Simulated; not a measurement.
**Work function of Li(111): what the settings cost and change**

How thick a slab and how much vacuum does the work function of Li(111) need?

Calculated with an electronic-structure code; plane-wave DFT, PBE, built-in PAW.

## Step 1: Set-up

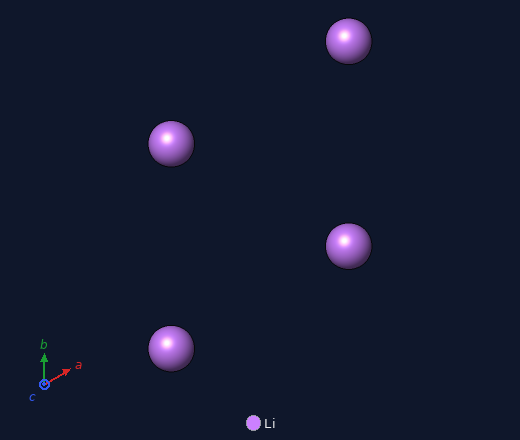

The cell as given, from above (lithium purple). 2×2×1 cells are drawn.

The cell holds 1 atom: 1 Li. Cell: a = 4.936 Å, b = 4.936 Å, c = 18.000 Å, α = 90.0°, β = 90.0°, γ = 60.0°. Vacuum lies along c.

## Step 2: Slab, setting 1 layer

A work function rests on the faint tail of the density, so the SCF threshold is tight. The slab grows from one layer, at fixed mesh and 18 Å of vacuum; then the vacuum is varied on one slab.

File input.yaml:

```yaml
crystal:
  lattice:
    - [4.9356053327, 0.0, 0.0]
    - [2.4678026663, 4.2743596012, 0.0]
    - [0.0, 0.0, 18.0]
  atoms:
    - { symbol: Li, position: [0.6666666667, 0.6666666667, 0.5] }
kpoints:
  mp_grid: { grid: [10, 10, 1] }
hamiltonian:
  xc: pbe
scf:
  occupations: { method: fermi_dirac, width: 0.1 }
  convergence: { dr2_threshold: 1.0e-09 }
efield:
  axis: 3
  dipole_correction: true
  ramp_position: 0.97
  ramp_width: 0.06
output:
  write_potential: true
  write_density: true
  volumetric_format: npy
  elf: true
```

The run is started by

```console
dft run input.yaml --threads 2 --pin off --max-ram 3072MiB --backend cpu --events-out ev --progress --plain --runs-dir out
```

Numbers of over 12 decimals in the logs are rounded to 6 here.

What it wrote:

```text
Engine: dft, aarch64-unknown-linux-gnu
Pseudopotentials: kind: paw
Pseudopotential: Li, paw, valence charge 3, recommended cutoff 420 eV (normal), Li.paw
Functional definition: PBE
  parameter kappa = 0.804
  parameter beta = 0.066725
  exchange = pbe_x(kappa = kappa, mu = beta*pi^2/3)
  correlation = pbe_c(beta = beta)
Crystal: 1 atoms, lattice volume = 379.738 Å³
Basis set: ecut = 420 eV, 7375 PW (Γ)
Bands: 6, of which v1, the nominal top of the filled ones, is band 2 counted from 1 (1 counted from 0)
Symmetry: 12 space group operations
k-points: 14 of 100
Non-local potential: Li, projectors of the file, l = 0: 3, l = 1: 2, l = 2: 1
PAW form: soft (Blöchl's): semilocal exchange-correlation on the pseudo side does not see the compensation charge
PAW one-centre angular grid: Li, 110 points (default); XC on 64 Gauss nodes
Initial density: superposition of atomic densities (neutral atoms: chi_scale 0, normalization atom), corrected by the library's trained network
Initial wavefunctions: pseudopotential atomic-orbital guess
Functional: x = pbe(κ = 0.804, μ = 0.219515), c = pbe(β = 0.066725)
SCF iter   1: F=—  HF=-203.475839 eV  |F-HF|=—  |Δ(HF+E_count)|=         —  Δρ=6.76e-4  dr2=5.26e-3  ethr=1.77e-3  p=0.000 e·Å  D=2.80e-17 V/Å  ΔV_dip=-0.00 eV  dr2_dipole=3.19e-12  V_vac-E_F(+/−)=3.07/3.07 eV  ⟨swp⟩=5.5  Hψ=814  notcnv=0
efield: sawtooth ramp at fractional position 0.9700 (set: `efield.ramp_position`, or a place that a band, a saddle search or an elastic batch's reference lends), width 0.0600; the density the first Hamiltonian is built on has a dipole p = 0.000 e·Å; the dipole correction subtracts the counter field D = 2.80e-17 V/Å, which shifts the + side's vacuum level by -0.00 eV against the − side's; the planar-averaged density in the ramp window peaks in size at 2.2e-6 e/Å³
preconditioner: auto → LDOS  [metal: Δε(μ)=0.217 eV  Ē_g=2.998 eV  σ=0.100 eV  W_gap=0.46  n_scr=6 (ndim 8)  ℏωp=1.9 eV  f_vac=0.640  D(μ)=1.06/eV (n_scr^D=4)  β→1.0]
SCF iter   2: F=—  HF=-203.477884 eV  |F-HF|=—  |Δ(HF+E_count)|=   2.05e-3  Δρ=2.74e-4  dr2=9.53e-4  ethr=1.75e-4  p=-0.000 e·Å  D=-8.15e-7 V/Å  ΔV_dip=0.00 eV  dr2_dipole=8.87e-13  V_vac-E_F(+/−)=3.08/3.08 eV  ⟨swp⟩=2.4  Hψ=223  notcnv=0
SCF iter   3: F=—  HF=-203.478751 eV  |F-HF|=—  |Δ(HF+E_count)|=   8.67e-4  Δρ=5.02e-5  dr2=1.77e-5  ethr=3.18e-5  p=-0.000 e·Å  D=-6.64e-7 V/Å  ΔV_dip=0.00 eV  dr2_dipole=1.77e-11  V_vac-E_F(+/−)=3.08/3.08 eV  ⟨swp⟩=1.6  Hψ=93  notcnv=0
SCF iter   4: F=—  HF=-203.478762 eV  |F-HF|=—  |Δ(HF+E_count)|=   1.15e-5  Δρ=5.91e-6  dr2=1.37e-7  ethr=5.91e-7  p=0.000 e·Å  D=1.77e-7 V/Å  ΔV_dip=-0.00 eV  dr2_dipole=3.72e-14  V_vac-E_F(+/−)=3.08/3.08 eV  ⟨swp⟩=2.1  Hψ=108  notcnv=0
SCF iter   5: F=—  HF=-203.478762 eV  |F-HF|=—  |Δ(HF+E_count)|=   8.42e-7  Δρ=7.76e-7  dr2=3.44e-9  ethr=4.56e-9  p=0.000 e·Å  D=7.39e-8 V/Å  ΔV_dip=-0.00 eV  dr2_dipole=7.27e-14  V_vac-E_F(+/−)=3.08/3.08 eV  ⟨swp⟩=2.0  Hψ=99  notcnv=0
SCF iter   6: F=-203.478762 eV  HF=-203.478762 eV  |F-HF|=2.80e-10  |Δ(HF+E_count)|=   2.29e-8  Δρ=1.00e-7  dr2=8.89e-11  ethr=3.33e-11  p=-0.000 e·Å  D=-1.15e-8 V/Å  ΔV_dip=0.00 eV  dr2_dipole=3.39e-15  V_vac-E_F(+/−)=3.08/3.08 eV  ⟨swp⟩=3.9  Hψ=393  notcnv=0
SCF 1 converged in 6 iterations: F = -203.478762 eV  dr2 = 8.89e-11
  greatest PAW one-centre occupation: 1.000 electrons in one spin orbital (limit 2), on the Li atom at site 0 (counted from 0), in its partial waves of l = 0
WARN: The output density's exchange-correlation potential varies sharply where the density is thin. Do not read a vacuum level from v_tot or v_xc, or from such a field of the output density. On a cell that repeats whose density bears no net charge and no dipole along the vacuum's axis use v_es (v_loc + v_h of the components); under efield.dipole_correction with no amplitude use v_es + v_field, which holds any externa [...]
SCF converged after 6 iterations
Free energy (F): -203.478762 eV
Harris-Foulkes:  -203.478762 eV  (|F-HF|=2.80e-10)
Internal energy: -203.444981 eV  (E = F + TS)
E sigma→0 (E₀):  -203.461871 eV
Entropy (-TS):   -0.033780 eV (-33.780 meV/atom)
Fermi energy:    -2.694245 eV
Dipole field:    D = 0.000000 V/Å  (p = 0.000000 e·Å, saw-weighted, corrected)
Work function:   Φ+ = 3.0762 eV   Φ− = 3.0762 eV
Levels:          The Fermi level and band energies are counted from a zero that moves with the ramp; work functions are not
--- Per-component energies (eV) ---
  E_band       = -106.671933
  E_kinetic    = 18.722564
  E_local      = -255.517927  (includes V_loc(G=0)·N_el)
  E_nonlocal   = -33.467071
  E_hartree    = 93.309025
  E_xc         = -8.153439
  E_vxc        = -10.448278  (∫ρ·V_xc dr)
  E_paw        = -20.917830  (= ΣΔE_a)
  E_vpaw       = -12.579359  (= ΣTr[D̂ρ^β])
  E_aug_tail   = 0.000015  (compensation charges beyond the density's cutoff)
  E_efield     = 0.000000  (sawtooth field / dipole correction)
  E_vefield    = 0.000000  (∫n·V_field dr)
  E_ewald      = 2.579682
  E_smearing   = -0.033780  (= −TS)
  E_closure    = 0.000000  (closes the sum)
  Σ components = -203.478762   (vs F -203.478762, Δ=0.00e0)
--- Band table (eV; the first three rows and the last of 14) ---
  k-point 0: bands = ["-51.7507", "-3.6917", "-1.5417", "0.0279", "0.7176", "0.9852"]
  k-point 1: bands = ["-51.7507", "-3.6184", "-1.4648", "0.1085", "0.7958", "1.0618"]
  k-point 2: bands = ["-51.7507", "-3.3988", "-1.2363", "0.3451", "0.7257", "1.0269"]
  k-point 13: bands = ["-51.7507", "-1.7377", "-1.0923", "-0.9516", "0.1542", "1.5771"]
```

Elapsed: 2.4 s, on 2 threads of Arm Neoverse V2, shared host; peak memory 0.43 GiB; 4.6 s of CPU time.

Reading the cycles: dr2 is the Hartree energy of the density residual (eV), the measure of convergence; HF is the Harris–Foulkes estimate of the energy, which meets the free energy F at convergence.

This step gave:

```yaml
energy_at_zero_smearing: -203.4619 eV
work_function_upper_face: 3.076 eV
```

Running mean over 1.007 Å of the planar mean; the ramp of the sawtooth is left out. Table of electron's electrostatic potential energy less the Fermi level by z:

```tsv
z (Å)	electron's electrostatic potential energy less the Fermi level (eV)
3	3.08
4	3.08
5	3.07
6	3.03
7	2.80
8	1.77
9	-0.258
10	1.77
11	2.80
12	3.03
13	3.07
14	3.08
15	3.08
```

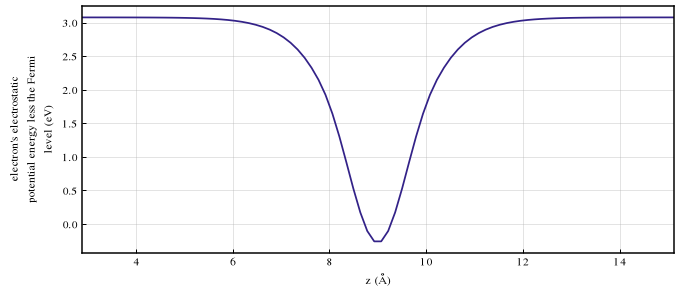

Electron's electrostatic potential energy less the Fermi level, plotted against z.

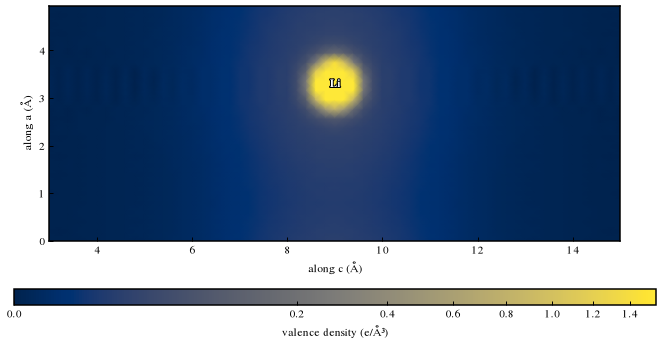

Valence density in the ca plane at fractional y = 0.667, with atoms of Li within 0.2 Å of it. It is the smooth field of the valence electrons, not physical close to the nuclei. The colour scale is stretched toward low values. The far vacuum is left out of the map.

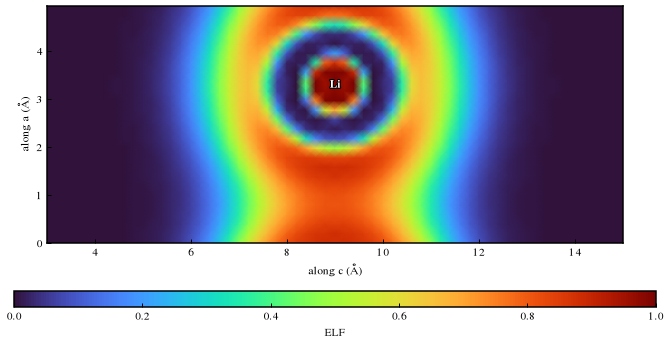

ELF in the ca plane at fractional y = 0.667, with atoms of Li within 0.2 Å of it. It is the smooth field of the valence electrons, not physical close to the nuclei. The far vacuum is left out of the map.

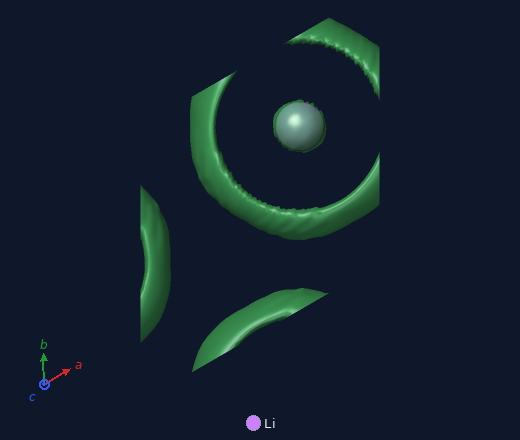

Surface of ELF = 0.85.

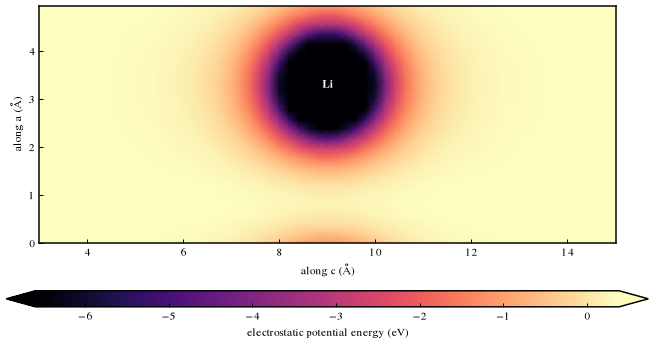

Electrostatic potential energy in the ca plane at fractional y = 0.667, with atoms of Li within 0.2 Å of it. With pseudopotentials it is smooth inside the atoms' cores, unlike the true potential. The far vacuum is left out of the map.

The work function is 3.076 eV.

## Step 3: Slab, 2 atoms

System of this step: Li(111). The cell holds 2 atoms: 2 Li. Its edges and angles: a = 4.936 Å, b = 4.936 Å, c = 19.007 Å, α = 90.0°, β = 90.0°, γ = 60.0°. Vacuum lies along c.

input.yaml, the sections that differ from step 2:

```yaml
crystal:
  lattice:
    - [4.9356053327, 0.0, 0.0]
    - [2.4678026663, 4.2743596012, 0.0]
    - [0.0, 0.0, 19.0074762197]
  atoms:
    - { symbol: Li, position: [0.6666666667, 0.6666666667, 0.4734978961] }
    - { symbol: Li, position: [0.0, 0.0, 0.5265021039] }
output:
  write_potential: true
  write_density: true
  volumetric_format: npy
# kpoints, hamiltonian, scf, efield: as in step 2
```

What it wrote:

```text
[...]
Crystal: 2 atoms, lattice volume = 400.992 Å³
Basis set: ecut = 420 eV, 7845 PW (Γ)
Bands: 7, of which v1, the nominal top of the filled ones, is band 3 counted from 1 (2 counted from 0)
Symmetry: 6 space group operations
k-points: 14 of 100 (time reversal used)
[...]
Free energy (F): -407.873055 eV
[...]
Internal energy: -407.831340 eV  (E = F + TS)
E sigma→0 (E₀):  -407.852198 eV
Entropy (-TS):   -0.041715 eV (-20.857 meV/atom)
Fermi energy:    -2.399547 eV
Dipole field:    D = 0.000001 V/Å  (p = 0.000001 e·Å, saw-weighted, corrected)
Work function:   Φ+ = 2.9158 eV   Φ− = 2.9158 eV
[...]
--- Band table (eV; the first three rows and the last of 14) ---
[...]
[key lines of the parts left out:]
SCF converged after 7 iterations
```

The job ended after 3 s (2 threads; peak memory 0.42 GiB; 5.8 s of CPU time).

The work function is 2.916 eV, -0.160 eV from the run “1 layer”, at 1.3 times its CPU time.

## Step 4: Run, 3 atoms

System of this step: Li(111). The cell holds 3 atoms: 3 Li. Cell: a = 4.936 Å, b = 4.936 Å, c = 20.015 Å, α = 90.0°, β = 90.0°, γ = 60.0°. Vacuum lies along c.

input.yaml, the sections that differ from step 3:

```yaml
crystal:
  lattice:
    - [4.9356053327, 0.0, 0.0]
    - [2.4678026663, 4.2743596012, 0.0]
    - [0.0, 0.0, 20.0149524395]
  atoms:
    - { symbol: Li, position: [0.3333333333, 0.3333333333, 0.4496638214] }
    - { symbol: Li, position: [0.6666666667, 0.6666666667, 0.5] }
    - { symbol: Li, position: [0.0, 0.0, 0.5503361786] }
# kpoints, hamiltonian, scf, efield, output: as in step 3
```

What it wrote:

```text
[...]
Crystal: 3 atoms, lattice volume = 422.246 Å³
Basis set: ecut = 420 eV, 8269 PW (Γ)
Bands: 9, of which v1, the nominal top of the filled ones, is band 5 counted from 1 (4 counted from 0)
Symmetry: 6 space group operations
k-points: 14 of 100 (time reversal used)
[...]
Free energy (F): -612.566697 eV
[...]
Internal energy: -612.490219 eV  (E = F + TS)
E sigma→0 (E₀):  -612.528458 eV
Entropy (-TS):   -0.076479 eV (-25.493 meV/atom)
Fermi energy:    -2.211972 eV
Dipole field:    D = -0.000000 V/Å  (p = -0.000000 e·Å, saw-weighted, corrected)
Work function:   Φ+ = 2.9091 eV   Φ− = 2.9091 eV
[...]
--- Band table (eV; the first three rows and the last of 14) ---
[...]
[key lines of the parts left out:]
SCF converged after 7 iterations
```

The job ended after 3.5 s (2 threads; peak memory 0.45 GiB; 6.9 s of CPU time).

The work function is 2.909 eV, -0.007 eV from the run “2 layers”, at 1.2 times its CPU time.

## Step 5: Slab, 4 atoms

System of this step: Li(111). The cell holds 4 atoms: 4 Li. Cell: a = 4.936 Å, b = 4.936 Å, c = 21.022 Å, α = 90.0°, β = 90.0°, γ = 60.0°. Vacuum lies along c.

input.yaml, the sections that differ from step 4:

```yaml
crystal:
  lattice:
    - [4.9356053327, 0.0, 0.0]
    - [2.4678026663, 4.2743596012, 0.0]
    - [0.0, 0.0, 21.0224286592]
  atoms:
    - { symbol: Li, position: [0.0, 0.0, 0.4281141892] }
    - { symbol: Li, position: [0.3333333333, 0.3333333333, 0.4760380631] }
    - { symbol: Li, position: [0.6666666667, 0.6666666667, 0.5239619369] }
    - { symbol: Li, position: [0.0, 0.0, 0.5718858108] }
# kpoints, hamiltonian, scf, efield, output: as in step 4
```

What it wrote:

```text
[...]
Crystal: 4 atoms, lattice volume = 443.501 Å³
Basis set: ecut = 420 eV, 8669 PW (Γ)
Bands: 10, of which v1, the nominal top of the filled ones, is band 6 counted from 1 (5 counted from 0)
Symmetry: 6 space group operations
k-points: 14 of 100 (time reversal used)
[...]
Free energy (F): -817.326391 eV
[...]
Internal energy: -817.257417 eV  (E = F + TS)
E sigma→0 (E₀):  -817.291904 eV
Entropy (-TS):   -0.068974 eV (-17.243 meV/atom)
Fermi energy:    -2.168135 eV
Dipole field:    D = -0.000000 V/Å  (p = -0.000000 e·Å, saw-weighted, corrected)
Work function:   Φ+ = 3.0411 eV   Φ− = 3.0411 eV
[...]
--- Band table (eV; the first three rows and the last of 14) ---
[...]
[key lines of the parts left out:]
SCF converged after 7 iterations
```

Run time: 4 s. Hardware: 2 threads; peak memory 0.46 GiB.

The work function is 3.041 eV, +0.132 eV from the run “3 layers”, at 1.1 times its CPU time.

## Step 6: Run, 5 atoms

System of this step: Li(111). The cell holds 5 atoms: 5 Li. Its edges and angles: a = 4.936 Å, b = 4.936 Å, c = 22.030 Å, α = 90.0°, β = 90.0°, γ = 60.0°. Vacuum lies along c.

input.yaml, the sections that differ from step 5:

```yaml
crystal:
  lattice:
    - [4.9356053327, 0.0, 0.0]
    - [2.4678026663, 4.2743596012, 0.0]
    - [0.0, 0.0, 22.0299048789]
  atoms:
    - { symbol: Li, position: [0.6666666667, 0.6666666667, 0.4085355815] }
    - { symbol: Li, position: [0.0, 0.0, 0.4542677907] }
    - { symbol: Li, position: [0.3333333333, 0.3333333333, 0.5] }
    - { symbol: Li, position: [0.6666666667, 0.6666666667, 0.5457322093] }
    - { symbol: Li, position: [0.0, 0.0, 0.5914644185] }
# kpoints, hamiltonian, scf, efield, output: as in step 5
```

What it wrote:

```text
[...]
Crystal: 5 atoms, lattice volume = 464.755 Å³
Basis set: ecut = 420 eV, 9115 PW (Γ)
Bands: 13, of which v1, the nominal top of the filled ones, is band 8 counted from 1 (7 counted from 0)
Symmetry: 6 space group operations
k-points: 14 of 100 (time reversal used)
[...]
k-point 1: bands = [... 4 lower, -48.5846, -4.7826, -3.1965, -1.6093, -0.0535, 0.1668, 0.2803, 0.8183, ... 1 higher]
  k-point 2: bands = [... 4 lower, -48.5847, -4.5945, -2.9965, -1.4268, -0.8519, -0.2631, 0.2373, 0.9119, ... 1 higher]
  k-point 13: bands = [... 4 lower, -48.5848, -3.1747, -2.6308, -2.4548, -1.4858, -0.8431, -0.7939, 0.3380, ... 1 higher]
[key lines of the parts left out:]
SCF converged after 7 iterations
Free energy (F): -1022.028966 eV
Fermi energy:    -1.885946 eV
Dipole field:    D = 0.000000 V/Å  (p = 0.000000 e·Å, saw-weighted, corrected)
Work function:   Φ+ = 2.8454 eV   Φ− = 2.8453 eV
```

Elapsed: 5.2 s, on 2 threads; peak memory 0.48 GiB; 10 s of CPU time.

The work function is 2.845 eV, -0.196 eV from the run “4 layers”, at 1.3 times its CPU time.

## Step 7: Slab, 6 atoms

System of this step: Li(111). The cell holds 6 atoms: 6 Li. Its edges and angles: a = 4.936 Å, b = 4.936 Å, c = 23.037 Å, α = 90.0°, β = 90.0°, γ = 60.0°. Vacuum lies along c.

input.yaml, the sections that differ from step 6:

```yaml
crystal:
  lattice:
    - [4.9356053327, 0.0, 0.0]
    - [2.4678026663, 4.2743596012, 0.0]
    - [0.0, 0.0, 23.0373810987]
  atoms:
    - { symbol: Li, position: [0.3333333333, 0.3333333333, 0.3906694065] }
    - { symbol: Li, position: [0.6666666667, 0.6666666667, 0.4344016439] }
    - { symbol: Li, position: [0.0, 0.0, 0.4781338813] }
    - { symbol: Li, position: [0.3333333333, 0.3333333333, 0.5218661187] }
    - { symbol: Li, position: [0.6666666667, 0.6666666667, 0.5655983561] }
    - { symbol: Li, position: [0.0, 0.0, 0.6093305935] }
# kpoints, hamiltonian, scf, efield, output: as in step 6
```

What it wrote:

```text
[...]
Crystal: 6 atoms, lattice volume = 486.009 Å³
Basis set: ecut = 420 eV, 9503 PW (Γ)
Bands: 15, of which v1, the nominal top of the filled ones, is band 9 counted from 1 (8 counted from 0)
Symmetry: 6 space group operations
k-points: 14 of 100 (time reversal used)
[...]
k-point 1: bands = [... 5 lower, -48.4359, -4.8532, -3.5662, -2.0626, -0.6115, 0.0319, 0.2071, 0.7011, ... 2 higher]
  k-point 2: bands = [... 5 lower, -48.4365, -4.6656, -3.3718, -1.8638, -0.9830, -0.3766, -0.3467, 0.5467, ... 2 higher]
  k-point 13: bands = [... 5 lower, -48.4401, -3.2367, -2.6410, -2.6313, -1.8885, -1.3523, -1.1323, -0.3697, ... 2 higher]
[key lines of the parts left out:]
SCF converged after 8 iterations
Free energy (F): -1226.703512 eV
Fermi energy:    -1.835929 eV
Dipole field:    D = -0.000000 V/Å  (p = -0.000000 e·Å, saw-weighted, corrected)
Work function:   Φ+ = 2.9550 eV   Φ− = 2.9550 eV
```

Wall time 6.3 s (2 threads); peak memory 0.51 GiB; 12 s of CPU time.

The work function is 2.955 eV, +0.110 eV from the run “5 layers”, at 1.2 times its CPU time.

## Step 8: Slab, 8 atoms

System of this step: Li(111). The cell holds 8 atoms: 8 Li. Its edges and angles: a = 4.936 Å, b = 4.936 Å, c = 25.052 Å, α = 90.0°, β = 90.0°, γ = 60.0°. Vacuum lies along c.

input.yaml, the sections that differ from step 7:

```yaml
crystal:
  lattice:
    - [4.9356053327, 0.0, 0.0]
    - [2.4678026663, 4.2743596012, 0.0]
    - [0.0, 0.0, 25.0523335382]
  atoms:
    - { symbol: Li, position: [0.6666666667, 0.6666666667, 0.3592479713] }
    - { symbol: Li, position: [0.0, 0.0, 0.3994628366] }
    - { symbol: Li, position: [0.3333333333, 0.3333333333, 0.439677702] }
    - { symbol: Li, position: [0.6666666667, 0.6666666667, 0.4798925673] }
    - { symbol: Li, position: [0.0, 0.0, 0.5201074327] }
    - { symbol: Li, position: [0.3333333333, 0.3333333333, 0.560322298] }
    - { symbol: Li, position: [0.6666666667, 0.6666666667, 0.6005371634] }
    - { symbol: Li, position: [0.0, 0.0, 0.6407520287] }
# kpoints, hamiltonian, scf, efield, output: as in step 7
```

What it wrote:

```text
[...]
Crystal: 8 atoms, lattice volume = 528.518 Å³
Basis set: ecut = 420 eV, 10361 PW (Γ)
Bands: 20, of which v1, the nominal top of the filled ones, is band 12 counted from 1 (11 counted from 0)
Symmetry: 6 space group operations
k-points: 14 of 100 (time reversal used)
[...]
k-point 1: bands = [... 8 lower, -4.7222, -3.8858, -2.6476, -1.4047, -0.1216, 0.1498, 0.3235, 0.9933, ... 4 higher]
  k-point 2: bands = [... 8 lower, -4.5349, -3.6959, -2.4516, -1.2211, -0.8377, -0.2354, -0.1006, 0.3384, ... 4 higher]
  k-point 13: bands = [... 8 lower, -3.1084, -2.5353, -2.4672, -2.2517, -1.7055, -1.5560, -1.0051, -0.3570, ... 4 higher]
[key lines of the parts left out:]
SCF converged after 7 iterations
Free energy (F): -1636.112717 eV
Fermi energy:    -1.554708 eV
Dipole field:    D = 0.000000 V/Å  (p = 0.000001 e·Å, saw-weighted, corrected)
Work function:   Φ+ = 2.8489 eV   Φ− = 2.8489 eV
```

The job ended after 8.6 s (2 threads; peak memory 0.6 GiB).

The work function is 2.849 eV, -0.106 eV from the run “6 layers”, at 1.4 times its CPU time.

(Part 1 of 2 ends here.)

[Logs are printed without paths, hosts, clocks, repeated set-up lines and the standing remarks that a program may print on its own settings, such as how far it seeks lower states.]

[Hosts, paths, dates, database ids (printed as entryN), source tags and the programs' standing remarks are cut or masked in the printed files.]

[Maps of the electrostatic potential energy from the program leave out the sawtooth potential of an applied field or a dipole correction, so their vacuum need not be flat; planar profiles and work functions include it.]
